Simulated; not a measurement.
**Single-point calculation, with input and output: B64N64 (part 2 of 2)**

B64N64 (F-43m, 128 atoms in the cell); DFT, HSE06, PAW, plane waves; cutoff 420 eV, 1×1×1 k-mesh, Fermi–Dirac smearing of 0.01 eV. The structure was built on a prototype by a generator.

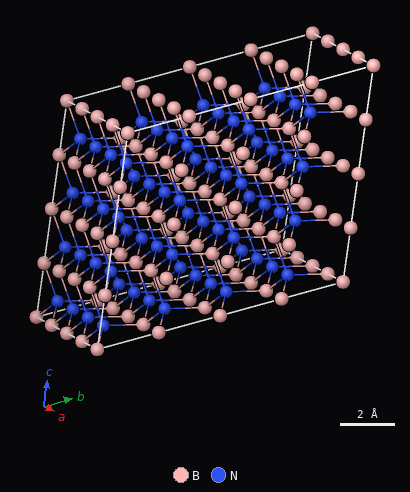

*The structure as given in the input (ball-and-stick view of the cell of the calculation, seen slightly off an axis).*

Output, continued:
```
--- Per-component energies (eV) ---
  E_band       = 931.394786
  E_kinetic    = 11918.071408
  E_local      = -11112.833988  (includes V_loc(G=0)·N_el)
  E_nonlocal   = 3554.000618
  E_hartree    = 3134.659594
  E_xc         = -4848.410422
  E_vxc        = -5970.777248  (∫ρ·V_xc dr)
  E_exx        = -1254.566410  (= α·E_x^exact, valence–valence)
  E_paw        = -13108.363645  (= ΣΔE_a)
  E_vpaw       = -1217.260032  (= ΣTr[D̂ρ^β])
  E_aug_tail   = 0.006611  (compensation charges beyond the density's cutoff)
  E_ewald      = -22995.167789
  E_core_change = -2.221003  (= ΣΔE_core)
  E_smearing   = -0.000000  (= −TS)
  E_closure    = 0.000002  (closes the sum)
  Σ components = -34714.825024   (vs F -34714.825024, Δ=0.00e0)
--- Forces (eV/Å), atoms counted from 1 ---
  atom   1  B     -0.02456091    -0.02455950    -0.02456042
  atom   2  B     -0.02456838    -0.02456666    -0.02456569
  atom   3  B     -0.02457492    -0.02456446    -0.02457090
  atom   4  B     -0.02457331    -0.02456720    -0.02457193
  atom   5  B     -0.02456618    -0.02456742    -0.02457164
  atom   6  B     -0.02457405    -0.02456502    -0.02455838
  atom   7  B     -0.02456761    -0.02455575    -0.02456280
  atom   8  B     -0.02457492    -0.02456174    -0.02456488
  atom   9  B     -0.02455726    -0.02455949    -0.02457127
  atom  10  B     -0.02455946    -0.02456827    -0.02456777
  atom  11  B     -0.02456475    -0.02456730    -0.02457629
  atom  12  B     -0.02456729    -0.02455502    -0.02457018
  atom  13  B     -0.02456587    -0.02455882    -0.02456382
  atom  14  B     -0.02456307    -0.02455787    -0.02455739
  atom  15  B     -0.02455967    -0.02455632    -0.02456233
  atom  16  B     -0.02457196    -0.02456013    -0.02457002
  atom  17  B     -0.02456474    -0.02456516    -0.02456876
  atom  18  B     -0.02456389    -0.02456514    -0.02456823
  atom  19  B     -0.02456303    -0.02456107    -0.02456809
  atom  20  B     -0.02456491    -0.02456400    -0.02455607
  atom  21  B     -0.02457335    -0.02455934    -0.02457475
  atom  22  B     -0.02456865    -0.02455953    -0.02456304
  atom  23  B     -0.02456663    -0.02455969    -0.02456696
  atom  24  B     -0.02456173    -0.02456213    -0.02456709
  atom  25  B     -0.02457993    -0.02456615    -0.02456704
  atom  26  B     -0.02457736    -0.02456732    -0.02456099
  atom  27  B     -0.02457197    -0.02455787    -0.02457475
  atom  28  B     -0.02457196    -0.02455817    -0.02456041
  atom  29  B     -0.02456144    -0.02456633    -0.02457927
  atom  30  B     -0.02456210    -0.02457007    -0.02456956
  atom  31  B     -0.02455785    -0.02454950    -0.02456014
  atom  32  B     -0.02456231    -0.02455103    -0.02456153
  atom  33  B     -0.02456790    -0.02457024    -0.02457289
  atom  34  B     -0.02456028    -0.02456529    -0.02457428
  atom  35  B     -0.02456415    -0.02456195    -0.02456080
  atom  36  B     -0.02456020    -0.02455300    -0.02455793
  atom  37  B     -0.02456692    -0.02456351    -0.02456467
  atom  38  B     -0.02456348    -0.02457069    -0.02456845
  atom  39  B     -0.02456996    -0.02456086    -0.02456250
  atom  40  B     -0.02457841    -0.02456618    -0.02456787
  atom  41  B     -0.02456406    -0.02455421    -0.02456836
  atom  42  B     -0.02457093    -0.02456262    -0.02456932
  atom  43  B     -0.02458019    -0.02455454    -0.02456626
  atom  44  B     -0.02457609    -0.02455749    -0.02456923
  atom  45  B     -0.02456150    -0.02457120    -0.02456902
  atom  46  B     -0.02456104    -0.02456082    -0.02457396
  atom  47  B     -0.02456222    -0.02455691    -0.02456108
  atom  48  B     -0.02455959    -0.02455663    -0.02456878
  atom  49  B     -0.02456825    -0.02456981    -0.02457036
  atom  50  B     -0.02456795    -0.02455955    -0.02456177
  atom  51  B     -0.02456724    -0.02456492    -0.02457309
  atom  52  B     -0.02456574    -0.02455782    -0.02456633
  atom  53  B     -0.02456594    -0.02456533    -0.02456533
  atom  54  B     -0.02457045    -0.02456039    -0.02456034
  atom  55  B     -0.02457901    -0.02456546    -0.02456653
  atom  56  B     -0.02457648    -0.02455992    -0.02456664
  atom  57  B     -0.02455407    -0.02455798    -0.02455871
  atom  58  B     -0.02455497    -0.02456377    -0.02457020
  atom  59  B     -0.02456862    -0.02456632    -0.02457644
  atom  60  B     -0.02456233    -0.02456737    -0.02456632
  atom  61  B     -0.02456735    -0.02455807    -0.02456511
  atom  62  B     -0.02456853    -0.02455065    -0.02456416
  atom  63  B     -0.02456491    -0.02456928    -0.02457169
  atom  64  B     -0.02457034    -0.02455095    -0.02456949
  atom  65  N      0.02456193     0.02455984     0.02456494
  atom  66  N      0.02456099     0.02456108     0.02457054
  atom  67  N      0.02455801     0.02456490     0.02456590
  atom  68  N      0.02456329     0.02455775     0.02456736
  atom  69  N      0.02456490     0.02455475     0.02455854
  atom  70  N      0.02456108     0.02455676     0.02457382
  atom  71  N      0.02456556     0.02456816     0.02456289
  atom  72  N      0.02456553     0.02456850     0.02458081
  atom  73  N      0.02456961     0.02454413     0.02456669
  atom  74  N      0.02457760     0.02456150     0.02458331
  atom  75  N      0.02458322     0.02457456     0.02456993
  atom  76  N      0.02457273     0.02456340     0.02457809
  atom  77  N      0.02456148     0.02456736     0.02457233
  atom  78  N      0.02456274     0.02456595     0.02456545
  atom  79  N      0.02457107     0.02456766     0.02456738
  atom  80  N      0.02457601     0.02457081     0.02457044
  atom  81  N      0.02457803     0.02456808     0.02456863
  atom  82  N      0.02456831     0.02455493     0.02457078
  atom  83  N      0.02455786     0.02456707     0.02456400
  atom  84  N      0.02456031     0.02456631     0.02456803
  atom  85  N      0.02456643     0.02456068     0.02456499
  atom  86  N      0.02457259     0.02456101     0.02456414
  atom  87  N      0.02455790     0.02456360     0.02455582
  atom  88  N      0.02456519     0.02455532     0.02455762
  atom  89  N      0.02457078     0.02457099     0.02457750
  atom  90  N      0.02455820     0.02455984     0.02457223
  atom  91  N      0.02457815     0.02458082     0.02456631
  atom  92  N      0.02457229     0.02456783     0.02457081
  atom  93  N      0.02457972     0.02457588     0.02456509
  atom  94  N      0.02457677     0.02456497     0.02457569
  atom  95  N      0.02456417     0.02455362     0.02456478
  atom  96  N      0.02456043     0.02455992     0.02457494
  atom  97  N      0.02457097     0.02456446     0.02457411
  atom  98  N      0.02456775     0.02456188     0.02456229
  atom  99  N      0.02456163     0.02455717     0.02456337
  atom 100  N      0.02455991     0.02457187     0.02457168
  atom 101  N      0.02456856     0.02456075     0.02456195
  atom 102  N      0.02456446     0.02455043     0.02456240
  atom 103  N      0.02457314     0.02455245     0.02456383
  atom 104  N      0.02457106     0.02455365     0.02457232
  atom 105  N      0.02457387     0.02457205     0.02455863
  atom 106  N      0.02457232     0.02457623     0.02457425
  atom 107  N      0.02456289     0.02456779     0.02457348
  atom 108  N      0.02456036     0.02457495     0.02456850
  atom 109  N      0.02457358     0.02456388     0.02457252
  atom 110  N      0.02457820     0.02456854     0.02456064
  atom 111  N      0.02456080     0.02456193     0.02456721
  atom 112  N      0.02456693     0.02456875     0.02456322
  atom 113  N      0.02457293     0.02456662     0.02456656
  atom 114  N      0.02455530     0.02456318     0.02457382
  atom 115  N      0.02456433     0.02455370     0.02456543
  atom 116  N      0.02456922     0.02455639     0.02455841
  atom 117  N      0.02456031     0.02456155     0.02455526
  atom 118  N      0.02456104     0.02455990     0.02456383
  atom 119  N      0.02456396     0.02457282     0.02457867
  atom 120  N      0.02456556     0.02457937     0.02458367
  atom 121  N      0.02457403     0.02455482     0.02456530
  atom 122  N      0.02457527     0.02455520     0.02455705
  atom 123  N      0.02457230     0.02457189     0.02456569
  atom 124  N      0.02456855     0.02455740     0.02456678
  atom 125  N      0.02457069     0.02456930     0.02456660
  atom 126  N      0.02456272     0.02455995     0.02457754
  atom 127  N      0.02457344     0.02456809     0.02457266
  atom 128  N      0.02456739     0.02456176     0.02455452
  max |Σ_I F_I| component: 1.30e-4 eV/Å
--- Band table (eV) ---
  k-point 0: bands = ["-11.6356", "-10.8252", "-10.2956", "-10.2956", "-10.2956", "-10.0294", "-10.0294", "-10.0294", "-9.7825", "-9.7825", ... 174 levels left out ..., "6.0095", "6.0095", "6.3111", "6.3111", "6.3111", "6.3817", "6.3817", "6.3817", "6.5340", "6.6469", "6.6469", "6.6469", "6.6469", "6.6469", "6.6469", "6.6956", "6.6956", "6.6956", "6.7493", "6.7493", "6.7493", "6.7710", "6.7710", "6.7710", "7.0918", "7.0918", "7.0918", "7.5909", "7.5909",
      "7.5909", "7.7066", "7.7066", "7.7066", "7.9050", "7.9051", "7.9051", "7.9051", "7.9051", "7.9051", "7.9844", "7.9844", "7.9844", "7.9994", "7.9994", "7.9994", "8.1481", "8.1481", "8.1481", "8.3558", "8.3558", "8.3558", "8.3779", "8.3779", "8.7210", "8.7210", "8.7210", "8.8319", "8.8319", "8.8319", "8.8425", "8.8425", "9.3339", "9.3339", "9.3339", "9.3891", "9.3892", "9.3892", "9.6343", "9.6343",
      "9.8725", "10.3236", "10.3236", "16.6036", "16.6036", "16.6036", "18.4872", "18.4872", "18.4872", "18.6197", "18.6197", "18.6197", "19.1701", "19.1701", "19.1701", "19.4829", "19.4829", "19.4829", "19.6247", "19.6247", "19.6247", "19.6247", "19.6247", "19.6247", "19.9832", "19.9832", "19.9832", "20.2744", "20.2744", "20.2744", "20.2744", "20.2744", "20.2744", "20.6209", "20.6209", "20.6209", "21.1640", "21.1640", "21.1640", "21.1862",
      "21.2272", "21.2272", "21.2830", "21.2830", "21.2830", "21.2830", "21.2830", "21.2830", "21.5008", "21.5008", "21.5008", "21.5302", "21.5302", "21.5302", "21.6570", "22.0977", "22.1561", "22.1561", "22.1561", "22.1561", "22.1561", "22.1561", "22.1934", "22.1934", "22.1934", "22.2181", "22.2181", "22.3682", "22.4557", "22.4557", "22.4557", "22.5839", "22.5839", "22.5839", "22.6173", "22.6173", "22.6173", "22.6282", "22.6282", "22.6282",
      "22.9552", "22.9552", "22.9673", "22.9673", "22.9673", "23.0328", "23.0328", "23.0579", "23.1436", "23.1436", "23.1436", "23.2171", "23.2171", "23.2171", "23.3521", "23.3521", "23.3521", "23.4632", "23.4632", "23.4632", "23.6020", "23.6020", "23.6020", "23.6020", "23.6020", "23.6020", "23.7926", "23.7926", "23.7926", "23.8226", "23.8226", "23.8226", "24.2036", "24.2036", "24.2036", "24.3126", "24.3126", "24.3126", "24.3785", "24.3785",
      "24.3785", "24.9917", "24.9917", "24.9917", "24.9917", "24.9917", "24.9917", "25.0262", "25.0262", "25.0262", "25.0905"]
--- Löwdin populations: 128 sites ---
  site symbol       q [e]
     0      B      2.6607
     1      B      2.6607
     2      B      2.6607
     3      B      2.6607
     4      B      2.6607
     5      B      2.6607
     6      B      2.6607
     7      B      2.6607
     8      B      2.6607
     9      B      2.6607
    10      B      2.6607
    11      B      2.6607
    12      B      2.6607
    13      B      2.6607
    14      B      2.6607
    15      B      2.6607
    16      B      2.6607
    17      B      2.6607
    18      B      2.6607
    19      B      2.6607
    20      B      2.6607
    21      B      2.6607
    22      B      2.6607
    23      B      2.6607
    24      B      2.6607
    25      B      2.6607
    26      B      2.6607
    27      B      2.6607
    28      B      2.6607
    29      B      2.6607
    30      B      2.6607
    31      B      2.6607
    32      B      2.6607
    33      B      2.6607
    34      B      2.6607
    35      B      2.6607
    36      B      2.6607
    37      B      2.6607
    38      B      2.6607
    39      B      2.6607
    40      B      2.6607
    41      B      2.6607
    42      B      2.6607
    43      B      2.6607
    44      B      2.6607
    45      B      2.6607
    46      B      2.6607
    47      B      2.6607
    48      B      2.6607
    49      B      2.6607
    50      B      2.6607
    51      B      2.6607
    52      B      2.6607
    53      B      2.6607
    54      B      2.6607
    55      B      2.6607
    56      B      2.6607
    57      B      2.6607
    58      B      2.6607
    59      B      2.6607
    60      B      2.6607
    61      B      2.6607
    62      B      2.6607
    63      B      2.6607
    64      N      5.3094
    65      N      5.3094
    66      N      5.3094
    67      N      5.3094
    68      N      5.3094
    69      N      5.3094
    70      N      5.3094
    71      N      5.3094
    72      N      5.3094
    73      N      5.3094
    74      N      5.3094
    75      N      5.3094
    76      N      5.3094
    77      N      5.3094
    78      N      5.3094
    79      N      5.3094
    80      N      5.3094
    81      N      5.3094
    82      N      5.3094
    83      N      5.3094
    84      N      5.3094
    85      N      5.3094
    86      N      5.3094
    87      N      5.3094
    88      N      5.3094
    89      N      5.3094
    90      N      5.3094
    91      N      5.3094
    92      N      5.3094
    93      N      5.3094
    94      N      5.3094
    95      N      5.3094
    96      N      5.3094
    97      N      5.3094
    98      N      5.3094
    99      N      5.3094
   100      N      5.3094
   101      N      5.3094
   102      N      5.3094
   103      N      5.3094
   104      N      5.3094
   105      N      5.3094
   106      N      5.3094
   107      N      5.3094
   108      N      5.3094
   109      N      5.3094
   110      N      5.3094
   111      N      5.3094
   112      N      5.3094
   113      N      5.3094
   114      N      5.3094
   115      N      5.3094
   116      N      5.3094
   117      N      5.3094
   118      N      5.3094
   119      N      5.3094
   120      N      5.3094
   121      N      5.3094
   122      N      5.3094
   123      N      5.3094
   124      N      5.3094
   125      N      5.3094
   126      N      5.3094
   127      N      5.3094
  spilling = 0.003735 (of n_electrons = 512.000000)
```

Results in brief:

| quantity | value |
| --- | --- |
| outcome | converged |
| space group (tolerance 0.01 Å) | F-43m (216) |
| electrons treated | 512 |
| free energy | −34714.8250 eV |
| Fermi energy | 13.462 eV |
| largest force (length of the vector) | 0.043 eV/Å |
| wall time | 6.2 min (CPU time 41 min) |
| peak memory | 5.4 GiB |

Notes:

The k-point mesh may be coarse for a cell of this size, so the results may not be converged.
